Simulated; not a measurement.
# Single-point calculation of Si96C96 (part 2 of 2)

Continued. System: Si96C96 (192 atoms in the cell). Method: DFT, HSE06, PAW, plane waves; cutoff 420 eV, 1×1×1 k-mesh, Fermi–Dirac smearing of 0.01 eV. The structure was built on a prototype by a generator.

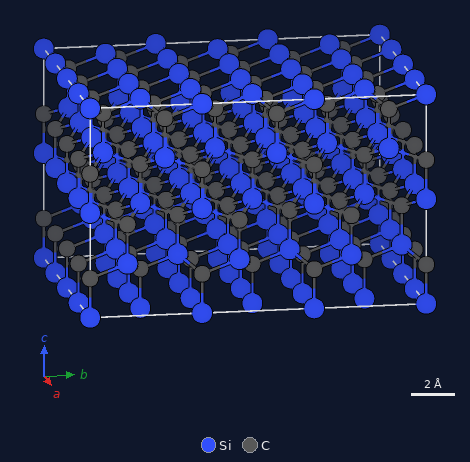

*The structure as given in the input (ball-and-stick view of the cell of the calculation, seen slightly off an axis).*

**Output, continued**
```
--- Forces (eV/Å), atoms counted from 1 ---
  atom   1  Si     0.00193134     0.00061366    -0.01090503
  atom   2  Si     0.00193363     0.00062018    -0.01090732
  atom   3  Si     0.00193344     0.00064512    -0.01094620
  atom   4  Si     0.00189046     0.00090350    -0.01083089
  atom   5  Si     0.00188691     0.00064929    -0.01090562
  atom   6  Si     0.00193396     0.00064237    -0.01094431
  atom   7  Si     0.00192009     0.00086606    -0.01083380
  atom   8  Si     0.00187750     0.00060188    -0.01093517
  atom   9  Si     0.00190976     0.00047080    -0.01095953
  atom  10  Si     0.00188222     0.00064111    -0.01090403
  atom  11  Si     0.00188215     0.00066561    -0.01094215
  atom  12  Si     0.00192571     0.00085867    -0.01082394
  atom  13  Si     0.00190830     0.00058926    -0.01093273
  atom  14  Si     0.00188202     0.00049969    -0.01096690
  atom  15  Si     0.00191952     0.00074641    -0.01083190
  atom  16  Si     0.00188742     0.00066867    -0.01094242
  atom  17  Si     0.00189893     0.00089339    -0.01082694
  atom  18  Si     0.00193988     0.00057382    -0.01092695
  atom  19  Si     0.00190847     0.00049648    -0.01096266
  atom  20  Si     0.00189235     0.00078207    -0.01083413
  atom  21  Si     0.00191064     0.00059108    -0.01092810
  atom  22  Si     0.00193706     0.00046270    -0.01095661
  atom  23  Si     0.00189045     0.00077292    -0.01082760
  atom  24  Si     0.00192864     0.00073470    -0.01082474
  atom  25  Si    -0.00081736    -0.00050413    -0.00010592
  atom  26  Si    -0.00079300    -0.00051078    -0.00011098
  atom  27  Si    -0.00081734    -0.00072295    -0.00005422
  atom  28  Si    -0.00084680    -0.00050412    -0.00009610
  atom  29  Si    -0.00083733    -0.00049948    -0.00010929
  atom  30  Si    -0.00079919    -0.00075439    -0.00005897
  atom  31  Si    -0.00083655    -0.00052567    -0.00010038
  atom  32  Si    -0.00084964    -0.00064938    -0.00011445
  atom  33  Si    -0.00081327    -0.00090298    -0.00004370
  atom  34  Si    -0.00086820    -0.00048740    -0.00010864
  atom  35  Si    -0.00084142    -0.00073482    -0.00005737
  atom  36  Si    -0.00080751    -0.00055464    -0.00010111
  atom  37  Si    -0.00084261    -0.00065416    -0.00011489
  atom  38  Si    -0.00083917    -0.00087577    -0.00003943
  atom  39  Si    -0.00080450    -0.00054829    -0.00007945
  atom  40  Si    -0.00085330    -0.00070148    -0.00005203
  atom  41  Si    -0.00082245    -0.00053113    -0.00009944
  atom  42  Si    -0.00080942    -0.00067876    -0.00011616
  atom  43  Si    -0.00084486    -0.00087232    -0.00004033
  atom  44  Si    -0.00082828    -0.00052838    -0.00007996
  atom  45  Si    -0.00081854    -0.00067161    -0.00011627
  atom  46  Si    -0.00081902    -0.00089874    -0.00004979
  atom  47  Si    -0.00085624    -0.00052096    -0.00008869
  atom  48  Si    -0.00082380    -0.00054500    -0.00008669
  atom  49  Si     0.00082475     0.00048444     0.00015267
  atom  50  Si     0.00079006     0.00080415     0.00019214
  atom  51  Si     0.00080946     0.00050473     0.00015600
  atom  52  Si     0.00082771     0.00077570     0.00019959
  atom  53  Si     0.00078109     0.00053780     0.00012936
  atom  54  Si     0.00077881     0.00039951     0.00014982
  atom  55  Si     0.00076645     0.00052092     0.00016154
  atom  56  Si     0.00080328     0.00078681     0.00020497
  atom  57  Si     0.00081972     0.00050585     0.00014209
  atom  58  Si     0.00077142     0.00040216     0.00015683
  atom  59  Si     0.00078142     0.00062533     0.00018641
  atom  60  Si     0.00081428     0.00044138     0.00013181
  atom  61  Si     0.00078438     0.00049902     0.00015679
  atom  62  Si     0.00076544     0.00080957     0.00019835
  atom  63  Si     0.00081269     0.00051810     0.00013946
  atom  64  Si     0.00081942     0.00038404     0.00016369
  atom  65  Si     0.00078210     0.00064818     0.00019471
  atom  66  Si     0.00080054     0.00047020     0.00012925
  atom  67  Si     0.00078223     0.00054898     0.00012742
  atom  68  Si     0.00082254     0.00037845     0.00016000
  atom  69  Si     0.00081043     0.00062760     0.00020233
  atom  70  Si     0.00078600     0.00049473     0.00013997
  atom  71  Si     0.00081638     0.00060512     0.00019417
  atom  72  Si     0.00079094     0.00046316     0.00014299
  atom  73  Si     0.00034102    -0.00050939    -0.01088983
  atom  74  Si     0.00035076    -0.00049590    -0.01088508
  atom  75  Si     0.00035651    -0.00066810    -0.01080241
  atom  76  Si     0.00031334    -0.00041974    -0.01092092
  atom  77  Si     0.00031610    -0.00047938    -0.01088127
  atom  78  Si     0.00035440    -0.00067503    -0.01080020
  atom  79  Si     0.00034903    -0.00045906    -0.01091920
  atom  80  Si     0.00030266    -0.00054745    -0.01087895
  atom  81  Si     0.00032279    -0.00084680    -0.01079027
  atom  82  Si     0.00029870    -0.00048955    -0.01089189
  atom  83  Si     0.00029637    -0.00065655    -0.01079956
  atom  84  Si     0.00034542    -0.00047552    -0.01091749
  atom  85  Si     0.00033373    -0.00058177    -0.01087593
  atom  86  Si     0.00030258    -0.00082787    -0.01077795
  atom  87  Si     0.00033152    -0.00056183    -0.01091305
  atom  88  Si     0.00030078    -0.00065164    -0.01080714
  atom  89  Si     0.00030669    -0.00043584    -0.01092016
  atom  90  Si     0.00035542    -0.00058938    -0.01088027
  atom  91  Si     0.00033659    -0.00084154    -0.01077793
  atom  92  Si     0.00031940    -0.00053730    -0.01090697
  atom  93  Si     0.00032067    -0.00055670    -0.01088485
  atom  94  Si     0.00035066    -0.00086169    -0.01078851
  atom  95  Si     0.00032469    -0.00054884    -0.01091374
  atom  96  Si     0.00033742    -0.00057262    -0.01092064
  atom  97  C      0.00009899     0.00046600     0.00703238
  atom  98  C      0.00006951     0.00047312     0.00703077
  atom  99  C      0.00010936     0.00055227     0.00703772
  atom 100  C      0.00005723     0.00073944     0.00698451
  atom 101  C      0.00004064     0.00050986     0.00702895
  atom 102  C      0.00005331     0.00054621     0.00703310
  atom 103  C      0.00006414     0.00070527     0.00697628
  atom 104  C      0.00004538     0.00043315     0.00703773
  atom 105  C      0.00006951     0.00029624     0.00704780
  atom 106  C      0.00005742     0.00049158     0.00702890
  atom 107  C      0.00006544     0.00057326     0.00703514
  atom 108  C      0.00008783     0.00068386     0.00697066
  atom 109  C      0.00002888     0.00041186     0.00703464
  atom 110  C      0.00001209     0.00032818     0.00705699
  atom 111  C      0.00008758     0.00052225     0.00699038
  atom 112  C      0.00004271     0.00058052     0.00703705
  atom 113  C      0.00007186     0.00072638     0.00697669
  atom 114  C      0.00013274     0.00040032     0.00702746
  atom 115  C      0.00005855     0.00032308     0.00705007
  atom 116  C      0.00001464     0.00055671     0.00699212
  atom 117  C      0.00007174     0.00042347     0.00703618
  atom 118  C      0.00011215     0.00029258     0.00704948
  atom 119  C      0.00008951     0.00054909     0.00697928
  atom 120  C      0.00009090     0.00051546     0.00697495
  atom 121  C     -0.00214293    -0.00063433     0.00679509
  atom 122  C     -0.00216113    -0.00062242     0.00679001
  atom 123  C     -0.00213089    -0.00073697     0.00674626
  atom 124  C     -0.00218329    -0.00055041     0.00681454
  atom 125  C     -0.00219747    -0.00059332     0.00679016
  atom 126  C     -0.00218616    -0.00073739     0.00674901
  atom 127  C     -0.00217895    -0.00059041     0.00681948
  atom 128  C     -0.00219363    -0.00068908     0.00678693
  atom 129  C     -0.00217177    -0.00097658     0.00673317
  atom 130  C     -0.00217539    -0.00060999     0.00679914
  atom 131  C     -0.00216505    -0.00071378     0.00674863
  atom 132  C     -0.00215690    -0.00060526     0.00681891
  atom 133  C     -0.00220820    -0.00071969     0.00679715
  atom 134  C     -0.00222534    -0.00095128     0.00673683
  atom 135  C     -0.00215625    -0.00073876     0.00679805
  atom 136  C     -0.00219454    -0.00070615     0.00674310
  atom 137  C     -0.00215898    -0.00056364     0.00681718
  atom 138  C     -0.00210380    -0.00073389     0.00679325
  atom 139  C     -0.00216763    -0.00096464     0.00674255
  atom 140  C     -0.00222557    -0.00070442     0.00679765
  atom 141  C     -0.00216488    -0.00070205     0.00678933
  atom 142  C     -0.00210786    -0.00099053     0.00673907
  atom 143  C     -0.00214868    -0.00071861     0.00680741
  atom 144  C     -0.00214862    -0.00075351     0.00680385
  atom 145  C      0.00006073    -0.00068882     0.00378976
  atom 146  C      0.00006276    -0.00069995     0.00378471
  atom 147  C      0.00005616    -0.00087700     0.00371854
  atom 148  C      0.00002512    -0.00075098     0.00376257
  atom 149  C      0.00003143    -0.00068355     0.00379013
  atom 150  C      0.00003278    -0.00090539     0.00371650
  atom 151  C      0.00000393    -0.00077346     0.00375662
  atom 152  C      0.00002421    -0.00089861     0.00377301
  atom 153  C      0.00006916    -0.00111433     0.00370516
  atom 154  C      0.00002658    -0.00067028     0.00378791
  atom 155  C      0.00006466    -0.00088147     0.00371554
  atom 156  C      0.00006381    -0.00079900     0.00375815
  atom 157  C     -0.00001307    -0.00089564     0.00376971
  atom 158  C      0.00000686    -0.00108359     0.00370362
  atom 159  C      0.00008146    -0.00080226     0.00377405
  atom 160  C      0.00001983    -0.00084925     0.00371799
  atom 161  C      0.00008125    -0.00077826     0.00375796
  atom 162  C      0.00010425    -0.00092442     0.00377156
  atom 163  C      0.00001607    -0.00106676     0.00369983
  atom 164  C      0.00000048    -0.00077103     0.00376873
  atom 165  C      0.00006245    -0.00092059     0.00377462
  atom 166  C      0.00008359    -0.00110615     0.00370981
  atom 167  C      0.00004020    -0.00076670     0.00376849
  atom 168  C      0.00005346    -0.00079423     0.00377494
  atom 169  C     -0.00010586     0.00108492     0.00414242
  atom 170  C     -0.00014291     0.00135504     0.00407918
  atom 171  C     -0.00017621     0.00110460     0.00413829
  atom 172  C     -0.00013093     0.00132207     0.00408899
  atom 173  C     -0.00014951     0.00109404     0.00416708
  atom 174  C     -0.00015728     0.00094123     0.00414816
  atom 175  C     -0.00015069     0.00111783     0.00413848
  atom 176  C     -0.00014817     0.00132994     0.00408894
  atom 177  C     -0.00016287     0.00105739     0.00417381
  atom 178  C     -0.00020023     0.00094596     0.00416209
  atom 179  C     -0.00015721     0.00109522     0.00409615
  atom 180  C     -0.00012255     0.00096566     0.00416316
  atom 181  C     -0.00016301     0.00109684     0.00413946
  atom 182  C     -0.00016155     0.00135913     0.00408510
  atom 183  C     -0.00009895     0.00107165     0.00416520
  atom 184  C     -0.00012668     0.00092402     0.00415874
  atom 185  C     -0.00021215     0.00111488     0.00409873
  atom 186  C     -0.00016471     0.00099288     0.00416365
  atom 187  C     -0.00016766     0.00111076     0.00417103
  atom 188  C     -0.00009799     0.00092372     0.00415306
  atom 189  C     -0.00009747     0.00109524     0.00409766
  atom 190  C     -0.00017087     0.00101659     0.00416642
  atom 191  C     -0.00012794     0.00107625     0.00409861
  atom 192  C     -0.00013713     0.00098910     0.00415826
  max |Σ_I F_I| component: 4.28e-5 eV/Å
--- Band table (eV) ---
  k-point 0: bands = ["-7.9374", "-7.6769", "-7.5008", "-7.2825", "-7.2445", "-7.1631", "-7.0261", "-6.8531", "-6.7396", "-6.6428", ... 366 levels left out ..., "8.3883", "8.4114", "8.4145", "8.5152", "8.5200", "8.5881", "8.6885", "8.8543", "12.4413", "12.5455", "12.6154", "12.6505", "12.7802", "12.8519", "12.9864", "13.1185", "13.1582", "13.1726", "13.1998", "13.3503", "13.3842", "13.3939", "13.4094", "13.4592", "13.4944", "13.5170", "13.5694", "13.6253", "13.6540",
      "13.6574", "13.6974", "13.7598", "13.7768", "13.8016", "13.8994", "13.9006", "13.9409", "13.9598", "14.1415", "14.2378", "14.3994", "14.3999", "14.4790", "14.4851", "14.5030", "14.6086", "14.6292", "14.6669", "14.7139", "14.7156", "14.7966", "14.8429", "14.8451", "14.8715", "14.8853", "14.9106", "14.9453", "14.9460", "14.9971", "15.0017", "15.0025", "15.0918", "15.0934", "15.1035", "15.1399", "15.1436", "15.2092", "15.2191", "15.2722",
      "15.3552", "15.4204", "15.4327", "15.5024", "15.5440", "15.5780", "15.6017", "15.6130", "15.6259", "15.6717", "15.6763", "15.7356", "15.7752", "15.7772", "15.7875", "15.8211", "15.8537", "15.8739", "15.8766", "15.8922", "15.9099", "15.9311", "15.9367", "15.9442", "16.1408", "16.2188", "16.2220", "16.2348", "16.2548", "16.2609", "16.2740", "16.2745", "16.2761", "16.2978", "16.3148", "16.3450", "16.3864", "16.3965", "16.4017", "16.4417",
      "16.4493", "16.4546", "16.4817", "16.4912", "16.4986", "16.5924", "16.5979", "16.6314", "16.6321", "16.6678", "16.6769", "16.6968", "16.7359", "16.7435", "16.8181", "16.8566", "16.9191", "16.9496", "17.0219", "17.0526", "17.0723", "17.0819", "17.0983", "17.1476", "17.1483", "17.1522", "17.1624", "17.1751", "17.2149", "17.2331", "17.2424", "17.2487", "17.2566", "17.2862", "17.3222", "17.3231", "17.3323", "17.3587", "17.3723", "17.3878",
      "17.3916", "17.4212", "17.4308", "17.4427", "17.4802", "17.5487", "17.5492", "17.5637", "17.6438", "17.6728", "17.7124", "17.7499", "17.7658", "17.7858", "17.7865", "17.7889", "17.8031", "17.8160", "17.8227", "17.8418", "17.8669", "17.8911", "17.9190", "17.9197", "17.9624", "18.0071", "18.0256", "18.0390", "18.0526", "18.0726", "18.0735", "18.0997", "18.1223", "18.1340", "18.1526", "18.1608", "18.1830", "18.1915", "18.1935", "18.2095",
      "18.2133", "18.2875", "18.2968", "18.3060", "18.3093", "18.3154", "18.3154", "18.3191", "18.3571", "18.3715", "18.3837"]
--- Löwdin populations: 192 sites ---
  site symbol       q [e]
     0     Si      2.8977
     1     Si      2.8977
     2     Si      2.8977
     3     Si      2.8977
     4     Si      2.8977
     5     Si      2.8977
     6     Si      2.8977
     7     Si      2.8977
     8     Si      2.8977
     9     Si      2.8977
    10     Si      2.8977
    11     Si      2.8977
    12     Si      2.8977
    13     Si      2.8977
    14     Si      2.8977
    15     Si      2.8977
    16     Si      2.8977
    17     Si      2.8977
    18     Si      2.8977
    19     Si      2.8977
    20     Si      2.8977
    21     Si      2.8977
    22     Si      2.8977
    23     Si      2.8977
    24     Si      2.9113
    25     Si      2.9113
    26     Si      2.9113
    27     Si      2.9113
    28     Si      2.9113
    29     Si      2.9113
    30     Si      2.9113
    31     Si      2.9113
    32     Si      2.9113
    33     Si      2.9113
    34     Si      2.9113
    35     Si      2.9113
    36     Si      2.9113
    37     Si      2.9113
    38     Si      2.9113
    39     Si      2.9113
    40     Si      2.9113
    41     Si      2.9113
    42     Si      2.9113
    43     Si      2.9113
    44     Si      2.9113
    45     Si      2.9113
    46     Si      2.9113
    47     Si      2.9113
    48     Si      2.9113
    49     Si      2.9113
    50     Si      2.9113
    51     Si      2.9113
    52     Si      2.9113
    53     Si      2.9113
    54     Si      2.9113
    55     Si      2.9113
    56     Si      2.9113
    57     Si      2.9113
    58     Si      2.9113
    59     Si      2.9113
    60     Si      2.9113
    61     Si      2.9113
    62     Si      2.9113
    63     Si      2.9113
    64     Si      2.9113
    65     Si      2.9113
    66     Si      2.9113
    67     Si      2.9113
    68     Si      2.9113
    69     Si      2.9113
    70     Si      2.9113
    71     Si      2.9113
    72     Si      2.8977
    73     Si      2.8977
    74     Si      2.8977
    75     Si      2.8977
    76     Si      2.8977
    77     Si      2.8977
    78     Si      2.8977
    79     Si      2.8977
    80     Si      2.8977
    81     Si      2.8977
    82     Si      2.8977
    83     Si      2.8977
    84     Si      2.8977
    85     Si      2.8977
    86     Si      2.8977
    87     Si      2.8977
    88     Si      2.8977
    89     Si      2.8977
    90     Si      2.8977
    91     Si      2.8977
    92     Si      2.8977
    93     Si      2.8977
    94     Si      2.8977
    95     Si      2.8977
    96      C      5.0086
    97      C      5.0086
    98      C      5.0086
    99      C      5.0086
   100      C      5.0086
   101      C      5.0086
   102      C      5.0086
   103      C      5.0086
   104      C      5.0086
   105      C      5.0086
   106      C      5.0086
   107      C      5.0086
   108      C      5.0086
   109      C      5.0086
   110      C      5.0086
   111      C      5.0086
   112      C      5.0086
   113      C      5.0086
   114      C      5.0086
   115      C      5.0086
   116      C      5.0086
   117      C      5.0086
   118      C      5.0086
   119      C      5.0086
   120      C      5.0086
   121      C      5.0086
   122      C      5.0086
   123      C      5.0086
   124      C      5.0086
   125      C      5.0086
   126      C      5.0086
   127      C      5.0086
   128      C      5.0086
   129      C      5.0086
   130      C      5.0086
   131      C      5.0086
   132      C      5.0086
   133      C      5.0086
   134      C      5.0086
   135      C      5.0086
   136      C      5.0086
   137      C      5.0086
   138      C      5.0086
   139      C      5.0086
   140      C      5.0086
   141      C      5.0086
   142      C      5.0086
   143      C      5.0086
   144      C      5.0192
   145      C      5.0192
   146      C      5.0192
   147      C      5.0192
   148      C      5.0192
   149      C      5.0192
   150      C      5.0192
   151      C      5.0192
   152      C      5.0192
   153      C      5.0192
   154      C      5.0192
   155      C      5.0192
   156      C      5.0192
   157      C      5.0192
   158      C      5.0192
   159      C      5.0192
   160      C      5.0192
   161      C      5.0192
   162      C      5.0192
   163      C      5.0192
   164      C      5.0192
   165      C      5.0192
   166      C      5.0192
   167      C      5.0192
   168      C      5.0192
   169      C      5.0192
   170      C      5.0192
   171      C      5.0192
   172      C      5.0192
   173      C      5.0192
   174      C      5.0192
   175      C      5.0192
   176      C      5.0192
   177      C      5.0192
   178      C      5.0192
   179      C      5.0192
   180      C      5.0192
   181      C      5.0192
   182      C      5.0192
   183      C      5.0192
   184      C      5.0192
   185      C      5.0192
   186      C      5.0192
   187      C      5.0192
   188      C      5.0192
   189      C      5.0192
   190      C      5.0192
   191      C      5.0192
  spilling = 0.010200 (of n_electrons = 768.000000)
```

**Key numbers**

| quantity | value |
| --- | --- |
| outcome | converged |
| space group (tolerance 0.01 Å) | P6₃mc (186) |
| electrons treated | 768 |
| free energy | −85228.2781 eV |
| Fermi energy | 10.648 eV |
| largest force (length of the vector) | 0.011 eV/Å |
| wall time | 2.2 min (CPU time 10 min) |
| peak memory | 8.4 GiB |

**Remarks**

The k-point mesh may be coarse for a cell of this size, so the results may not be converged.
